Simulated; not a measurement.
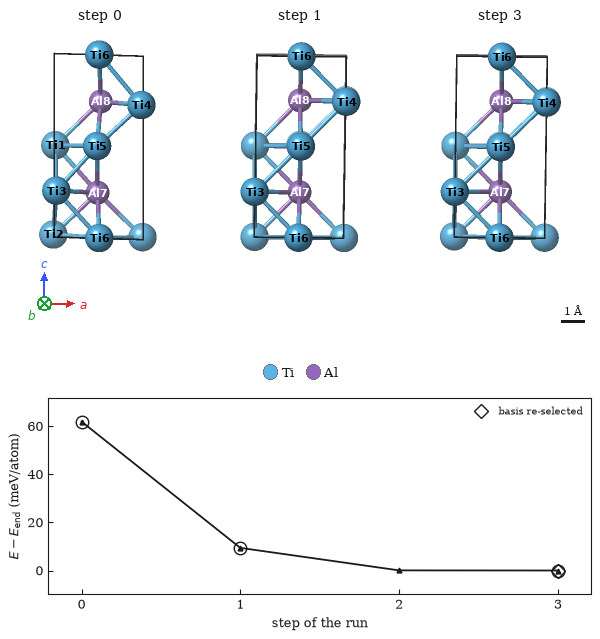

Frames of a relaxation of a crystal of Ti3Al (a generated structure, set up in P1) (coarse preliminary run), marked on the history of the run. Style: ball-and-stick. Shown: the cell of the calculation, along the b axis.

Method: DFT PBE, scalar-relativistic, plane waves, PAW. Settings: plane-wave cutoff 420 eV; k-point mesh 6 × 6 × 4; occupations gaussian; smearing width 0.2 eV; no spin polarisation; cell and atoms relaxed; force threshold 0.025 eV/Å; at most 60 steps.

> What happens along the run?

Over 2 accepted moves (3 points after the start) the energy falls by 61.9 meV per atom. Largest force component: 1 eV/Å at the start, 0.0077 eV/Å at the end. The pressure goes from 2.87 to 0.09 GPa. At 1 point the geometry stayed and the basis and grid were re-selected for the new cell (energy shift of 0.1 meV per atom at most each time). Ti4 moves most relative to the cell: 0.16 Å along [3 1 2]. By element the largest moves are Ti 0.16 Å, Al 0.10 Å. Cell: a 3.997 → 4.053 Å (+1.4 %), b 4.006 → 4.050 Å (+1.1 %), c 8.221 → 8.104 Å (−1.4 %), α 91.7° → 90.0°, β 91.7° → 90.0°, γ 89.8° → 90.0°. Volume +1.2 %. Near-neighbour distances that change, for instance: Ti2–Al8 3.104 → 2.865 Å, Ti2–Ti4 3.098 → 2.863 Å, Ti3–Al7 2.643 → 2.864 Å, Ti1–Ti5 2.693 → 2.865 Å. The space group (tolerance 0.01 Å) goes from P1 (No. 1) to Pm-3m (No. 221). Energy changes below include the shifts from bases selected anew. From step 0 to 1: Ti4 moves most (0.20 Å), volume −0.8 %, energy −52.5 meV per atom. From step 1 to 3: Al8 moves most (0.05 Å), volume +2.0 %, energy −9.4 meV per atom.

```csv
step,"E − E(0), meV/atom","largest force component, eV/Å","pressure, GPa","volume, Å³/atom",note
0,0.00,1.0400,2.87,16.438,
1,-52.49,0.4389,2.51,16.305,
2,-61.84,0.0079,0.08,16.627,
3,-61.89,0.0077,0.09,16.627,"same geometry, new basis"
```

Timing: the PBE cell relaxation behind this (8 atoms in its input) took 97 s of wall time on one thread of Intel Xeon Platinum 8559C (Emerald Rapids), with a peak memory of 0.67 GiB. Command: `dft run input.yaml --threads 1 --pin off --max-ram 2560MiB --backend cpu --events-out ev --progress --plain --runs-dir out`. The host was shared with other jobs. The program was a development build.
